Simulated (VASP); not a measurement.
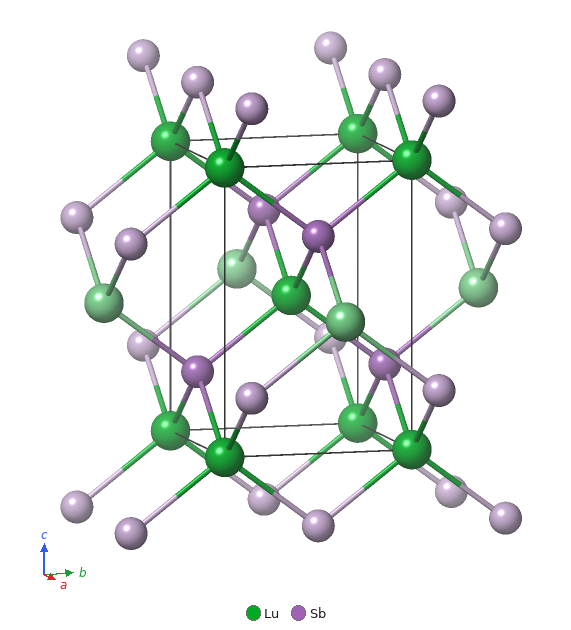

We look at a ball-and-stick model of the crystal slightly off an axis. One conventional unit cell is outlined, and atoms on its boundary appear in each equivalent place. The bonded neighbours beyond the faces are included, in fainter colours.

LuSb, space group I-4m2 (No. 119), a = 4.54 Å, b = 4.54 Å, c = 6.80 Å, α = 90.00°, β = 90.00°, γ = 90.00°.

Method used: VASP, DFT, r2SCAN, plane waves, PAW. It ran with wavefunction cutoff 520 eV, k-points about 0.28 Å⁻¹ apart, Gaussian smearing of 0.01 eV.

**Is the electronic structure metallic or gapped?**

A semiconductor at this level, with a gap of 1.43 eV, direct.

**How far is the cell from zero pressure?**

The computed pressure is 6.1 GPa (compressed: it would expand).

Origin of the cell: a structure type filled with these elements by a generator (whether the compound takes this form wasn't checked). The cell was then strained or its atoms displaced on purpose. VASP was used for an electronic-structure calculation on it.

At this level of theory the cell isn't at rest (compressed, at 6 GPa), so its distances can differ from those at equilibrium, the more so the softer the solid.

Time and hardware: the r2SCAN single point behind this (2 atoms in its input) needed 2.1 min of wall time on one MPI rank of Intel Xeon Platinum 8488C. Command: `mpirun -np 1 vasp_std`. The host was shared, so the time is rough.
